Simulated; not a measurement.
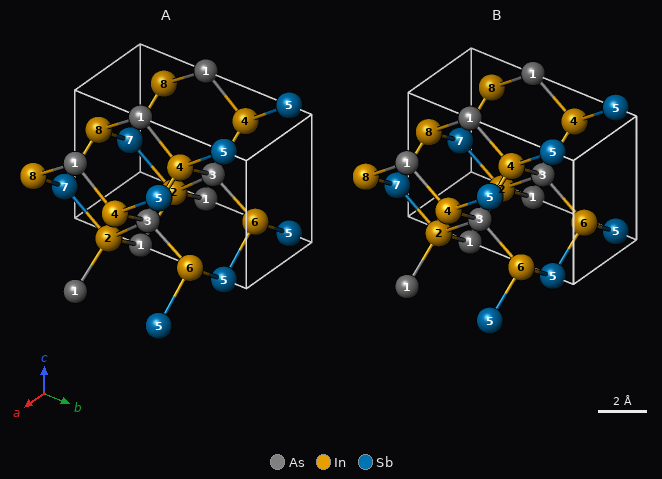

Two geometries of solid In2SbAs (a generated structure, set up in Pmn2_1), drawn at one scale. One is the start of a relaxation, the other its converged end. A ball-and-stick model of the cell of the calculation, repeated 2 × 1 × 1 with one cell outlined, seen from a free direction.

Level of theory: DFT, PBE, plane waves, PAW. Settings: plane-wave cutoff 420 eV; k-point mesh 6 × 4 × 4; occupations fermi dirac; smearing width 0.02 eV; no spin polarisation; cell and atoms relaxed; force threshold 0.005 eV/Å.

Which one is relaxed?

Structure A is the relaxed one. After 5 accepted moves (6 points after the start) the energy has fallen by 0.784 eV per cell of the calculation. The largest force component goes from 0.97 to 0.0028 eV/Å. The pressure goes from 6.31 to −0.02 GPa. At 1 point the geometry stayed and the basis and grid were re-selected for the new cell (energy shift of 4.9 meV per cell of the calculation at most each time). The largest moves relative to the cell, 0.16 Å, are those of In6 and In8. In8 goes roughly along [0 1 1]. Largest moves by element: In 0.16 Å, As 0.08 Å, Sb 0.05 Å. The drawn cell changes as follows: a 4.376 → 4.536 Å (+3.6 %), b 8.752 → 9.083 Å (+3.8 %), c 6.189 → 6.395 Å (+3.3 %); the volume changes by +11.1 %. Some distances before and after: In2–Sb7 2.680 → 2.870 Å, In6–Sb7 2.680 → 2.863 Å, Sb5–In6 2.680 → 2.841 Å, As1–In2 2.680 → 2.720 Å. Bond angles that change, for instance: As3–In6–Sb7 109.5° → 114.8°, As1–In4–Sb5 109.5° → 104.9°, In6–Sb5–In6 109.5° → 105.9°. The space group stays Pmn2_1 (No. 31). Cost: 94 s on 4 threads of Arm Neoverse V1 (shared host), peak memory 0.95 GiB.
